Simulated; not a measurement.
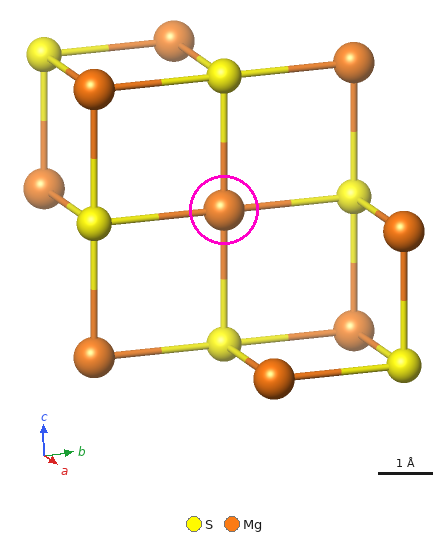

Perfect MgS. Style: ball-and-stick. Shown: the atoms within 4.6 Å of one point, in a slice 4.2 Å thick across the line of sight, slightly off an axis.

The calculation used an electronic-structure code, DFT, PBEsol, PAW, plane waves. Set-up: plane-wave cutoff 420 eV; k-point mesh 1 × 1 × 1; mesh shifted by (0.25, 0.25, 0.25); collinear spin. Fermi-Dirac smearing of 0.01 eV. A uniform background neutralises the charged cell. The axes drawn are those of the host's conventional cell.

A magnesium atom is replaced by sulfur at the ringed place, in charge state −1. The supercell has 64 sites, and the atoms are relaxed at the host's cell.

Question: How do the neighbours respond?

Answer: In the host the Mg atom has 6 S at 2.59 Å; the S atom ends with 1 S at 2.08 Å, 1 Mg at 2.41 Å. Of the host's atoms, a sulfur atom moves furthest from its site, by 0.62 Å. The S atom itself moves about 1.44 Å from where it was put, the exact value depending on how a shift of the host is counted. The cell's net moment is 1.00 μB.

The relaxed defect, seen from the same direction:

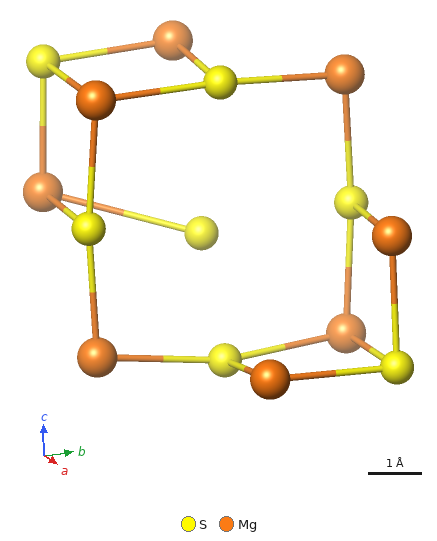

Limits of the set-up: the cell is charged, on a uniform background, and energies carry no finite-size correction.

Cost: the PBEsol relaxation behind this (64 atoms in its input) needed 15 s of wall time on one NVIDIA GB200 GPU, with 8 threads of Arm Neoverse V2. Command: `dft run in.yaml --threads 8 --pin off --max-ram 118750MiB --runs-dir r --events-out ev --progress --plain --backend cuda --devices 0, --max-vram 170GiB`. The machine was shared, so the time is rough. The program was a development build.
